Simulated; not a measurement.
# Energy of LaAs along an even scaling of the cell

System: LaAs (Pm-3m, 2 atoms in the cell).
Method: DFT r2SCAN, scalar-relativistic, plane waves, PAW, no spin polarisation.

The 7 runs differ only in the geometry, by an even scaling of the cell at fixed fractional positions. The structure was built on a prototype by a generator; it need not be a known phase.

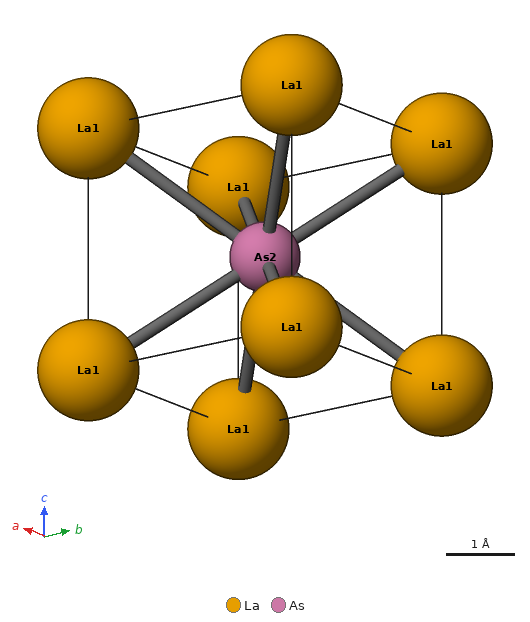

Figure 1. The structure of run 4 (ball-and-stick view of the cell of the calculation, seen at an oblique angle; atoms are numbered from 1 in the order of the input).

### Input of run 4
```yaml
crystal:
  lattice:
    - [3.7431204613, 0.0, 0.0]
    - [0.0, 3.7431204613, 0.0]
    - [0.0, 0.0, 3.7431204613]
  atoms:
    - { symbol: La, position: [0.0, 0.0, 0.0] }
    - { symbol: As, position: [0.5, 0.5, 0.5] }
basis:
  ecutwfc: 500
  ecutrho_ratio: 4
kpoints:
  mp_grid: { grid: [10, 10, 10] }
hamiltonian:
  xc: r2scan
scf:
  occupations: { method: gaussian, width: 0.05 }
output:
  forces: true
  stress: true
  eigenvalues: true
```

Command:
```bash
dft run input.yaml --threads 2 --pin off --max-ram 2662MiB --backend cpu --events-out ev --progress --plain --runs-dir out
```

Run 5 differs from it as follows:
```diff
-    - [3.7431204613, 0.0, 0.0]
-    - [0.0, 3.7431204613, 0.0]
-    - [0.0, 0.0, 3.7431204613]
+    - [3.7451831463, 0.0, 0.0]
+    - [0.0, 3.7451831463, 0.0]
+    - [0.0, 0.0, 3.7451831463]
```

### Results, with one run withheld

| run | volume per atom (Å³) | free energy per atom, from the lowest run given (meV) | pressure (GPa) |
| --- | --- | --- | --- |
| 1 | 25.173 | 9.98 | 3.16 |
| 2 | 25.698 | 2.40 | 1.50 |
| 3 | 26.161 | 0.03 | 0.17 |
| 4 | 26.222 | 0.00 | 0.00 |
| 5 | 26.266 | ? | ? |
| 6 | 26.747 | 2.25 | −1.35 |
| 7 | 28.058 | 25.37 | −4.19 |

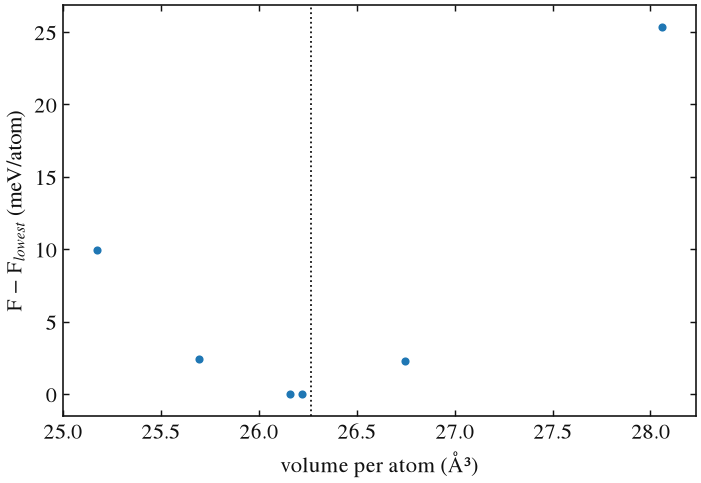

Figure 2. Free energy per atom of the runs given; the dotted line marks run 5.

What should run 5 give?

A cubic polynomial in V^(−2/3) (the Birch–Murnaghan form), fitted to the 6 runs given, misses them by under 0.01 meV per atom. With x = V^(−2/3) − 0.11302 Å⁻², it reads F = 0.076965 − 567.03 x + 1.0186e+06 x² + 7.1928e+05 x³ (meV per atom). At run 5 it gives 0.01 meV per atom, and the run itself gives 0.01. The slope of the fit gives a pressure −dF/dV of −0.12 GPa there, and the run prints −0.12 GPa. The fit has its minimum at 26.222 Å³ per atom, where V d²F/dV² gives 71.1 GPa: the bulk modulus at this level, since symmetry fixes the shape and the positions.

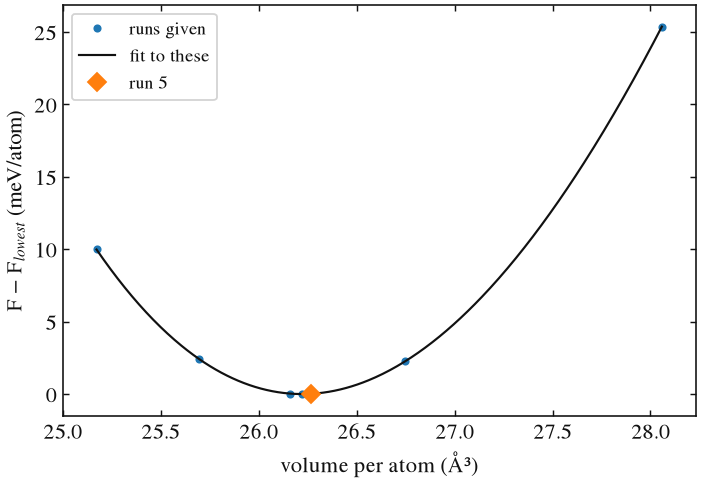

Figure 3. The fit and the withheld run.

### Output, shortened to warnings, some set-up lines, iterations and results (run 5)
```
Basis set: ecut = 500 eV, 1357 PW (Γ), exchange–correlation on 120×120×120 points (64 copies of the dense FFT grid, shifted against one another)
Symmetry: 48 space group operations
k-points: 56 of 1000
Initial density: superposition of atomic densities (neutral atoms: chi_scale 0, normalization atom), corrected by the library's trained network
[...]
SCF iter   1: F=—  HF=-11132.113218 eV  |F-HF|=—  |Δ(HF+E_count)|=         —  Δρ=1.53e-2  dr2=3.39e-1  dr2_τ=7.76e-3  ethr=1.77e-3  ⟨swp⟩=4.2  Hψ=3934  notcnv=0
SCF iter   2: F=—  HF=-11132.117919 eV  |F-HF|=—  |Δ(HF+E_count)|=   4.70e-3  Δρ=5.71e-3  dr2=3.15e-2  dr2_τ=1.75e-3  ethr=1.30e-3  ⟨swp⟩=3.0  Hψ=2003  notcnv=0  defer=1
SCF iter   3: F=—  HF=-11132.117348 eV  |F-HF|=—  |Δ(HF+E_count)|=   5.71e-4  Δρ=2.55e-3  dr2=3.56e-3  dr2_τ=9.34e-5  ethr=1.21e-4  ⟨swp⟩=3.3  Hψ=1922  notcnv=0  defer=1
SCF iter   4: F=—  HF=-11132.118523 eV  |F-HF|=—  |Δ(HF+E_count)|=   1.17e-3  Δρ=9.43e-4  dr2=4.07e-4  dr2_τ=1.55e-5  ethr=1.37e-5  ⟨swp⟩=2.4  Hψ=1465  notcnv=0  defer=1
SCF iter   5: F=—  HF=-11132.118786 eV  |F-HF|=—  |Δ(HF+E_count)|=   2.63e-4  Δρ=2.18e-4  dr2=2.35e-5  dr2_τ=6.16e-7  ethr=1.57e-6  ⟨swp⟩=2.9  Hψ=1680  notcnv=0  defer=1
SCF iter   6: F=—  HF=-11132.118808 eV  |F-HF|=—  |Δ(HF+E_count)|=   2.17e-5  Δρ=4.69e-5  dr2=2.19e-6  dr2_τ=1.75e-8  ethr=9.03e-8  ⟨swp⟩=2.1  Hψ=1353  notcnv=0  defer=1
SCF iter   7: F=-11132.118808 eV  HF=-11132.118808 eV  |F-HF|=4.12e-8  |Δ(HF+E_count)|=   2.60e-7  Δρ=8.14e-6  dr2=7.91e-8  dr2_τ=1.06e-9  ethr=3.85e-10  ⟨swp⟩=5.2  Hψ=5122  …
SCF 1 converged in 7 iterations: F = -11132.118808 eV  dr2 = 7.91e-8
SCF converged after 7 iterations
Free energy (F): -11132.118808 eV
Harris-Foulkes:  -11132.118808 eV  (|F-HF|=4.12e-8)
Internal energy: -11132.117820 eV  (E = F + TS)
E sigma→0 (E₀):  -11132.118314 eV
Entropy (-TS):   -0.000988 eV (-0.494 meV/atom)
Fermi energy:    12.096841 eV
--- Per-component energies (eV) ---
  E_band       = -239.124383
  E_kinetic    = 295.556110
  E_local      = -2041.091694  (includes V_loc(G=0)·N_el)
  E_nonlocal   = -574.831791
  E_hartree    = 1079.291966
  E_xc         = -207.232506
  E_vxc        = -245.471020  (∫ρ·V_xc dr)
  E_paw        = -7286.422177  (= ΣΔE_a)
  E_vpaw       = 155.811970  (= ΣTr[D̂ρ^β])
  E_aug_tail   = -0.000008  (compensation charges beyond the density's cutoff)
  E_vtau       = 12.322139  (kinetic-family band-sum trace: ∫τ·v_τ [+ j·A + Jᵃ·Aᵃ] dr)
  E_ewald      = -2395.998825
  E_core_change = -1.388895  (= ΣΔE_core)
  E_smearing   = -0.000988  (= −TS)
  E_closure    = -0.000000  (closes the sum)
  Σ components = -11132.118808   (vs F -11132.118808, Δ=0.00e0)
--- Forces (eV/Å), atoms counted from 1 ---
  atom   1  La    -0.00000000     0.00000000    -0.00000000
  atom   2  As     0.00000000    -0.00000000    -0.00000000
  max |Σ_I F_I| component: 1.38e-30 eV/Å
--- Stress (GPa, compression-positive) ---
       -0.116899       0.000000       0.000000
        0.000000      -0.116899       0.000000
        0.000000       0.000000      -0.116899
  P = ⅓ Tr σ = -0.1169 GPa (-1.169 kbar)
```

Run times: 7 timed runs behind this (r2SCAN single point; inputs of 2 atoms) took 4.4 to 4.7 s of wall time each (median 4.5 s), on 2 threads of Arm Neoverse V1. The hosts were shared, and the program was a development build.
